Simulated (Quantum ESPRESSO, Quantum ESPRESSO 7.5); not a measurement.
**TaN(001), 4 layers against a metal electrode, stepped through the charge of the slab**

Wanted: a table for TaN(001), 4 layers against a metal electrode against the charge of the slab, and what can be fitted to it.

Program: Quantum ESPRESSO 7.5. Level of theory: plane-wave DFT, PBE, GBRV ultrasoft pseudopotentials. Results are calculated unless marked as measured.

### Step 1. Starting point

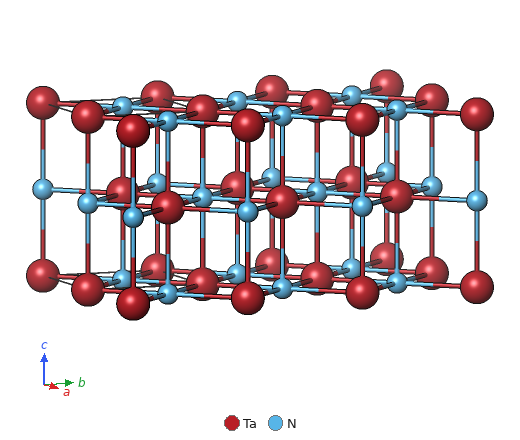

The cell as given, from the side, with the c axis up (tantalum red, nitrogen blue). 2×3×1 cells are drawn. Some periodic images of atoms are drawn too.

Set-up: The slab is relaxed neutral, then held. ESM with bc3: vacuum below and a metal electrode about 6 Å above the top atoms. Cold smearing of 0.02 Ry. Charges are set per cell from the starting area. The slabs take the lattice constants of the bulk relaxed by the same program.

Members 2, 3, 4.5, 6, 7 and 8 took the same steps and show in the table alone.

### Step 2. Relaxing cell and ions of the reference

The bulk crystal is relaxed in cell and atoms; the members are built on its lattice constants.

ref.vc.in reads:

```
&control
  prefix = 'ref.vc'
  outdir = './out'
  pseudo_dir = './pseudo'
  nstep = 40
  forc_conv_thr = 0.0003
  calculation = 'vc-relax'
/
&system
  ibrav = 0
  nat = 4
  ntyp = 2
  ecutwfc = 50
  ecutrho = 250
  occupations = 'smearing'
  smearing = 'mv'
  degauss = 0.02
/
&electrons
  conv_thr = 1e-09
  mixing_beta = 0.4
  electron_maxstep = 120
/
&ions
/
&cell
  press_conv_thr = 0.3
/
ATOMIC_SPECIES
  Ta  180.9479  ta_pbe_v1.uspp.F.UPF
  N   14.0070  n_pbe_v1.2.uspp.F.UPF
CELL_PARAMETERS angstrom
  3.12541197284454 0.00000000000000 0.00000000000000
  0.00000000000000 3.12541197284454 0.00000000000000
  0.00000000000000 0.00000000000000 4.42000000000000
ATOMIC_POSITIONS crystal
  Ta  0.000000000000 0.000000000000 0.000000000000
  N   0.500000000000 0.500000000000 0.000000000000
  Ta  0.500000000000 0.500000000000 0.500000000000
  N   0.000000000000 0.000000000000 0.500000000000
K_POINTS automatic
  13 13 9 0 0 0
```

Command:

```
$ OMP_NUM_THREADS=1 mpirun -n 4 pw.x -nk 4 -in ref.vc.in > ref.vc.out
```

What it wrote:

```text
Program PWSCF v.7.5 starts
[citation notice left out]

     Parallel version (MPI & OpenMP), running on       4 processor cores
     Number of MPI processes:                 4
     Threads/MPI process:                     1

     MPI processes distributed on     1 nodes
[...]
Current dimensions of program PWSCF are:
     Max number of different atomic species (ntypx) = 10
     Max number of k-points (npk) =  40000
     Max angular momentum in pseudopotentials (lmaxx) =  4
     Found identity + ( -0.5000 -0.5000 -0.5000) symmetry
     This is a supercell, fractional translations are disabled
     Message from routine setup:
     using ibrav=0 with symmetry is DISCOURAGED, use correct ibrav instead

     K-points division:     npool     =       4
     Subspace diagonalization in iterative solution of the eigenvalue problem:
     a serial algorithm will be used

     G-vector sticks info
     --------------------
     sticks:   dense  smooth     PW     G-vecs:    dense   smooth      PW
     Sum         681     553    177                19451    13861    2405

     Using Slab Decomposition

     bravais-lattice index     =            0
     lattice parameter (alat)  =       5.9062  a.u.
     unit-cell volume          =     291.3623 (a.u.)^3
     number of atoms/cell      =            4
     number of atomic types    =            2
     number of electrons       =        36.00
     number of Kohn-Sham states=           22
     kinetic-energy cutoff     =      50.0000  Ry
     charge density cutoff     =     250.0000  Ry
     scf convergence threshold =      1.0E-09
     mixing beta               =       0.4000
     number of iterations used =            8  plain     mixing
     energy convergence thresh.=      1.0E-04
     force convergence thresh. =      3.0E-04
     press convergence thresh. =      3.0E-01
     Exchange-correlation= SLA  PW   PBE  PBE
                           (   1   4   3   4   0   0   0)
     nstep                     =           40

     celldm(1)=   5.906173  celldm(2)=   0.000000  celldm(3)=   0.000000
     celldm(4)=   0.000000  celldm(5)=   0.000000  celldm(6)=   0.000000

     crystal axes: (cart. coord. in units of alat)
               a(1) = (   1.000000   0.000000   0.000000 )
               a(2) = (   0.000000   1.000000   0.000000 )
               a(3) = (   0.000000   0.000000   1.414214 )

     reciprocal axes: (cart. coord. in units 2 pi/alat)
               b(1) = (  1.000000  0.000000  0.000000 )
               b(2) = (  0.000000  1.000000  0.000000 )
               b(3) = (  0.000000  0.000000  0.707107 )

     PseudoPot. # 1 for Ta read from file:
     ./pseudo/ta_pbe_v1.uspp.F.UPF
     Pseudo is Ultrasoft + core correction, Zval = 13.0
     Generated by new atomic code, or converted to UPF format
     Using radial grid of  921 points,  7 beta functions with:
                l(1) =   0
                l(2) =   0
                l(3) =   1
                l(4) =   1
                l(5) =   2
                l(6) =   2
                l(7) =   3
     Q(r) pseudized with  6 coefficients,  rinner =    1.300   1.300   1.300
                                                       1.300   1.300   1.300
                                                       1.300

     PseudoPot. # 2 for N  read from file:
     ./pseudo/n_pbe_v1.2.uspp.F.UPF
     Pseudo is Ultrasoft + core correction, Zval =  5.0
     Generated by new atomic code, or converted to UPF format
     Using radial grid of  729 points,  4 beta functions with:
                l(1) =   0
                l(2) =   0
                l(3) =   1
                l(4) =   1
     Q(r) pseudized with  8 coefficients,  rinner =    0.900   0.900   0.900

     atomic species   valence    mass     pseudopotential
     Ta               13.00   180.94790     Ta( 1.00)
     N                 5.00    14.00700     N ( 1.00)

     16 Sym. Ops., with inversion, found

   Cartesian axes

     site n.     atom                  positions (alat units)
         1        Ta     tau(   1) = (   0.0000000   0.0000000   0.0000000  )
         2        N      tau(   2) = (   0.5000000   0.5000000   0.0000000  )
         3        Ta     tau(   3) = (   0.5000000   0.5000000   0.7071068  )
         4        N      tau(   4) = (   0.0000000   0.0000000   0.7071068  )

     number of k points=   140  Marzari-Vanderbilt smearing, width (Ry)=  0.0200

     Number of k-points >= 100: set verbosity='high' to print them.

     Dense  grid:    19451 G-vectors     FFT dimensions: (  30,  30,  45)

     Smooth grid:    13861 G-vectors     FFT dimensions: (  27,  27,  40)

     Estimated max dynamical RAM per process >      71.91 MB

     Estimated total dynamical RAM >     273.39 MB

     Initial potential from superposition of free atoms

     starting charge      35.9978, renormalised to      36.0000

     negative rho (up, down):  1.847E-01 0.000E+00
     Starting wfcs are   34 randomized atomic wfcs

     total cpu time spent up to now is        3.0 secs

     per-process dynamical memory:    49.4 Mb

     Self-consistent Calculation

     iteration #  1     ecut=    50.00 Ry     beta= 0.40
     Davidson diagonalization with overlap
     ethr =  1.00E-02,  avg # of iterations =  2.0

     negative rho (up, down):  1.882E-01 0.000E+00

     total cpu time spent up to now is        6.3 secs

     total energy              =    -324.00701859 Ry
     estimated scf accuracy    <       0.98778231 Ry

     iteration #  2     ecut=    50.00 Ry     beta= 0.40
[...]
negative rho (up, down):  1.906E-01 0.000E+00

[...]
total energy              =    -324.28443122 Ry
     estimated scf accuracy    <       0.08699673 Ry

     iteration #  3     ecut=    50.00 Ry     beta= 0.40
[...]
negative rho (up, down):  1.953E-01 0.000E+00

[...]
total energy              =    -324.29246620 Ry
     estimated scf accuracy    <       0.00917921 Ry

     iteration #  4     ecut=    50.00 Ry     beta= 0.40
[...]
negative rho (up, down):  1.951E-01 0.000E+00

[...]
total energy              =    -324.29267625 Ry
     estimated scf accuracy    <       0.01674308 Ry

     iteration #  5     ecut=    50.00 Ry     beta= 0.40
[...]
negative rho (up, down):  1.952E-01 0.000E+00

[...]
total energy              =    -324.29610485 Ry
     estimated scf accuracy    <       0.00005916 Ry

     iteration #  6     ecut=    50.00 Ry     beta= 0.40
[...]
Energy error            =      2.4E-05 Ry
     Gradient error          =      0.0E+00 Ry/Bohr
     Cell gradient error     =      7.5E+00 kbar

     number of scf cycles    =   2
     number of bfgs steps    =   1

     enthalpy           old  =    -324.2961443883 Ry
     enthalpy           new  =    -324.2961685662 Ry

     CASE: enthalpy          _new < enthalpy          _old

     new trust radius        =       0.0025508410 bohr
     new conv_thr            =            1.0E-11 Ry

     new unit-cell volume =    290.48522 a.u.^3 (    43.04547 Ang^3 )
     density =     15.04132 g/cm^3

CELL_PARAMETERS (angstrom)
   3.120742736   0.000000000   0.000000000
   0.000000000   3.120742736   0.000000000
   0.000000000   0.000000000   4.419890393

ATOMIC_POSITIONS (crystal)
Ta               0.0000000000        0.0000000000        0.0000000000
N                0.5000000000        0.5000000000        0.0000000000
Ta               0.5000000000        0.5000000000        0.5000000000
N                0.0000000000        0.0000000000        0.5000000000

[...]
NEW-OLD atomic charge density approx. for the potential
     New effective cutoffs (rho, wfc):  250.25   50.15

     negative rho (up, down):  1.952E-01 0.000E+00

     total cpu time spent up to now is       75.6 secs

     per-process dynamical memory:    80.7 Mb

     Self-consistent Calculation

     iteration #  1     ecut=    50.00 Ry     beta= 0.40
     Davidson diagonalization with overlap
     ethr =  1.00E-06,  avg # of iterations =  2.0

     Threshold (ethr) on eigenvalues was too large:
     Diagonalizing with lowered threshold

     Davidson diagonalization with overlap
     ethr =  2.27E-09,  avg # of iterations =  2.5

     negative rho (up, down):  1.952E-01 0.000E+00

     total cpu time spent up to now is       82.9 secs

     total energy              =    -324.29618355 Ry
     estimated scf accuracy    <       0.00000068 Ry

[...]
iteration #  7     ecut=    50.00 Ry     beta= 0.40
[...]
negative rho (up, down):  1.953E-01 0.000E+00

[...]
End of self-consistent calculation

     Number of k-points >= 100: set verbosity='high' to print the bands.

     the Fermi energy is    21.4042 ev

!    total energy              =    -324.29618361 Ry
     estimated scf accuracy    <          3.3E-12 Ry
     smearing contrib. (-TS)   =       0.00037628 Ry
     internal energy E=F+TS    =    -324.29655989 Ry

     The total energy is F=E-TS. E is the sum of the following terms:
     one-electron contribution =     -11.06418861 Ry
     hartree contribution      =      29.48732544 Ry
     xc contribution           =     -95.57125040 Ry
     ewald contribution        =    -247.14844633 Ry

     convergence has been achieved in   7 iterations

     negative rho (up, down):  1.953E-01 0.000E+00

     Forces acting on atoms (cartesian axes, Ry/au):

     atom    1 type  1   force =     0.00000000    0.00000000    0.00000000
     atom    2 type  2   force =     0.00000000    0.00000000    0.00000000
     atom    3 type  1   force =     0.00000000    0.00000000    0.00000000
     atom    4 type  2   force =     0.00000000    0.00000000    0.00000000

     Total force =     0.000000     Total SCF correction =     0.000000

     Computing stress (Cartesian axis) and pressure

     negative rho (up, down):  1.953E-01 0.000E+00
          total   stress  (Ry/bohr**3)                   (kbar)     P=       -0.13
   0.00000004   0.00000000   0.00000000            0.01        0.00        0.00
   0.00000000   0.00000004   0.00000000            0.00        0.01        0.00
   0.00000000   0.00000000  -0.00000270            0.00        0.00       -0.40

     Energy error            =      1.5E-05 Ry
     Gradient error          =      0.0E+00 Ry/Bohr
     Cell gradient error     =      4.0E-01 kbar

     number of scf cycles    =   3
     number of bfgs steps    =   2

     enthalpy           old  =    -324.2961685662 Ry
     enthalpy           new  =    -324.2961836100 Ry

     CASE: enthalpy          _new < enthalpy          _old

     new trust radius        =       0.0002077942 bohr
     new conv_thr            =            1.0E-11 Ry

     new unit-cell volume =    290.47381 a.u.^3 (    43.04378 Ang^3 )
     density =     15.04191 g/cm^3

CELL_PARAMETERS (angstrom)
   3.120776583   0.000000000   0.000000000
   0.000000000   3.120776583   0.000000000
   0.000000000   0.000000000   4.419620959

ATOMIC_POSITIONS (crystal)
Ta               0.0000000000        0.0000000000        0.0000000000
N                0.5000000000        0.5000000000        0.0000000000
Ta               0.5000000000        0.5000000000        0.5000000000
N                0.0000000000        0.0000000000        0.5000000000

[...]
NEW-OLD atomic charge density approx. for the potential
     New effective cutoffs (rho, wfc):  250.25   50.15

     negative rho (up, down):  1.953E-01 0.000E+00

     total cpu time spent up to now is      106.0 secs

     per-process dynamical memory:    80.7 Mb

[...]
!    total energy              =    -324.29618363 Ry
[...]
Total force =     0.000000     Total SCF correction =     0.000000
[...]
Self-consistent Calculation

     iteration #  1     ecut=    50.00 Ry     beta= 0.40
     Davidson diagonalization with overlap
     c_bands:  1 eigenvalues not converged
     c_bands:  1 eigenvalues not converged
     c_bands:  1 eigenvalues not converged
     ethr =  1.00E-06,  avg # of iterations = 14.0

     negative rho (up, down):  1.880E-01 0.000E+00

     total cpu time spent up to now is      139.7 secs

     total energy              =    -324.01358467 Ry
     estimated scf accuracy    <       0.97936635 Ry

[...]
iteration # 15     ecut=    50.00 Ry     beta= 0.40
[...]
negative rho (up, down):  1.952E-01 0.000E+00

[...]
End of self-consistent calculation

     Number of k-points >= 100: set verbosity='high' to print the bands.

     the Fermi energy is    21.4051 ev

!    total energy              =    -324.29616400 Ry
     estimated scf accuracy    <          3.0E-12 Ry
     smearing contrib. (-TS)   =       0.00037603 Ry
     internal energy E=F+TS    =    -324.29654003 Ry

     The total energy is F=E-TS. E is the sum of the following terms:
     one-electron contribution =     -11.05970076 Ry
     hartree contribution      =      29.48628102 Ry
     xc contribution           =     -95.57142623 Ry
     ewald contribution        =    -247.15169406 Ry

     convergence has been achieved in  15 iterations

     negative rho (up, down):  1.952E-01 0.000E+00

     Forces acting on atoms (cartesian axes, Ry/au):

     atom    1 type  1   force =     0.00000000    0.00000000    0.00000000
     atom    2 type  2   force =     0.00000000    0.00000000    0.00000000
     atom    3 type  1   force =     0.00000000    0.00000000    0.00000000
     atom    4 type  2   force =     0.00000000    0.00000000    0.00000000

     Total force =     0.000000     Total SCF correction =     0.000000

     Computing stress (Cartesian axis) and pressure

     negative rho (up, down):  1.952E-01 0.000E+00
          total   stress  (Ry/bohr**3)                   (kbar)     P=       -0.06
  -0.00000064   0.00000000   0.00000000           -0.09        0.00        0.00
   0.00000000  -0.00000064   0.00000000            0.00       -0.09        0.00
   0.00000000   0.00000000   0.00000008            0.00        0.00        0.01

[...]
=------------------------------------------------------------------------------=
   JOB DONE.
=------------------------------------------------------------------------------=
```

It took 3.2 min on 4 MPI ranks of Arm Neoverse N1, shared host; peak memory 0.44 GiB.

Relaxation path:

```tsv
step	energy less that of the first step (eV)	largest force (eV/Å)	volume (Å³)
1	0.0000	0.0000	43.18
2	-0.0003	0.0000	42.95
3	-0.0005	0.0000	43.05
4	-0.0005	0.0000	43.04
5	-0.0003	0.0000	43.04
```

```tsv
cell as run	before	after	change
a (Å)	3.125	3.121	-0.1 %
b (Å)	3.125	3.121	-0.1 %
c (Å)	4.420	4.420	-0.0 %
volume (Å³/atom)	10.79	10.76	-0.3 %
```

Final coordinates:

```cif
data_structure
_symmetry_space_group_name_H-M 'P 1'
_symmetry_Int_Tables_number 1
_cell_length_a 3.1208
_cell_length_b 3.1208
_cell_length_c 4.4196
_cell_angle_alpha 90.000
_cell_angle_beta 90.000
_cell_angle_gamma 90.000
_cell_volume 43.04
loop_
_atom_site_label
_atom_site_type_symbol
_atom_site_fract_x
_atom_site_fract_y
_atom_site_fract_z
_atom_site_occupancy
Ta1 Ta 0.00000 0.00000 0.00000 1
N2 N 0.50000 0.50000 0.00000 1
Ta3 Ta 0.50000 0.50000 0.50000 1
N4 N 0.00000 0.00000 0.50000 1
```

 The last row is no step: it is a fresh SCF in the final cell with a new plane-wave basis, +0 meV from the row before.

This step gave:

| Quantity | Value |
| --- | --- |
| free energy | -4412.2741 eV |
| Fermi energy | 21.41 eV |

(Part 1 of 4 ends here.)

[Logs are printed without paths, hosts, clocks, repeated set-up lines and the standing remarks that a program may print on its own settings, such as how far it seeks lower states.]

[Hosts, paths, dates, database ids (printed as entryN), source tags and the programs' standing remarks are cut or masked in the printed files.]

[Maps of the electrostatic potential energy from the unnamed code leave out the sawtooth potential of an applied field or a dipole correction, so their vacuum need not be flat; planar profiles and work functions include it.]
